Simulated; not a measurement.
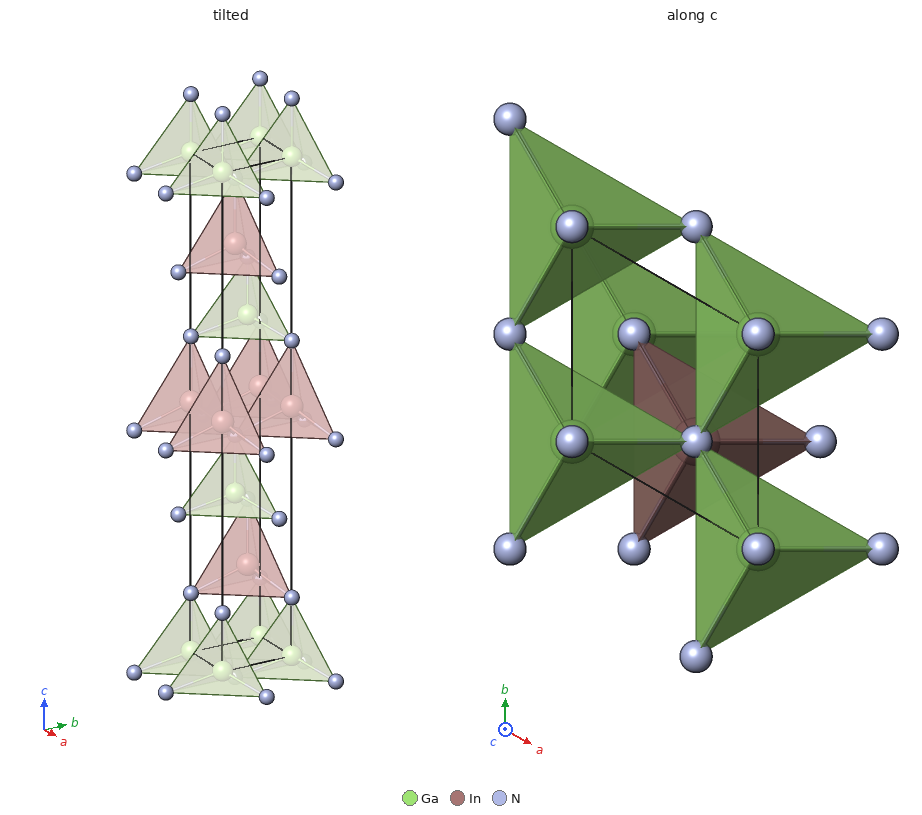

Polyhedral representation of a periodic structure, projected slightly off an axis and along the c axis. The wireframe shows the conventional unit cell. Some neighbours outside the box are added.

InGaN2, space group R3m (No. 160), a = 3.354 Å, b = 3.354 Å, c = 16.571 Å, α = 90.00°, β = 90.00°, γ = 120.00°. Its origin is a structure type filled with these elements by a generator (whether the compound takes this form wasn't checked). Earlier steps of the study may have refined or changed the cell and positions. A calculation with the program used it as input.

This one geometry was computed with an electronic-structure code (DFT, plane waves, PAW) at five levels of theory: HSE06, r2SCAN, PBE, PBE0 and PBE with spin-orbit coupling. It was relaxed beforehand with r2SCAN.

> Which level gives the highest pressure at this volume, and what does that say about its equilibrium volume?

Highest: PBE (4.8 GPa) and PBE with spin-orbit coupling (4.8 GPa), which points to the largest equilibrium volume. Lowest, with the smallest volume: HSE06 (-0.9 GPa) and PBE0 (-1.1 GPa). Levels within 0.5 GPa of each other can't be told apart.

> How does the band gap change with the level of theory?

PBE with spin-orbit coupling: a gap of 0.23 eV, direct; PBE: a gap of 0.23 eV, direct; r2SCAN: a gap of 0.53 eV, direct; HSE06: a gap of 1.25 eV, direct; PBE0: a gap of 1.89 eV, direct.

> Collect the results in a table.

| level | cutoff (eV) | k-mesh of the run's cell | gap (eV) | pressure (GPa) |
| --- | --- | --- | --- | --- |
| HSE06 | 420 | 6×6×6 | 1.25 | -0.9 |
| r2SCAN | 500 | 8×8×8 | 0.53 | 0.0 |
| PBE | 420 | 8×8×8 | 0.23 | 4.8 |
| PBE0 | 420 | 6×6×6 | 1.89 | -1.1 |
| PBE with spin-orbit coupling | 420 | 8×8×8 | 0.23 | 4.8 |

Gaps are taken on the k-mesh, the band path or extra points of each run.

Time and hardware: 5 timed runs behind this (inputs of 4 atoms) took 4.6 s to 2.8 min of wall time each (median 19 s), on 2 threads of AMD EPYC 7R43 (Zen 3). Of these: PBE band structure, 4.6 s; r2SCAN single point, 9.5 s; PBE0 single point, 2.5 min; HSE06 single point, 2.8 min. Launch command: `dft run input.yaml --threads 2 --pin off --max-ram 2211MiB --backend cpu --events-out ev --progress --plain --runs-dir out`. Each time covers all that its run computed. The hosts were shared, so the times are rough. The program was a development build.
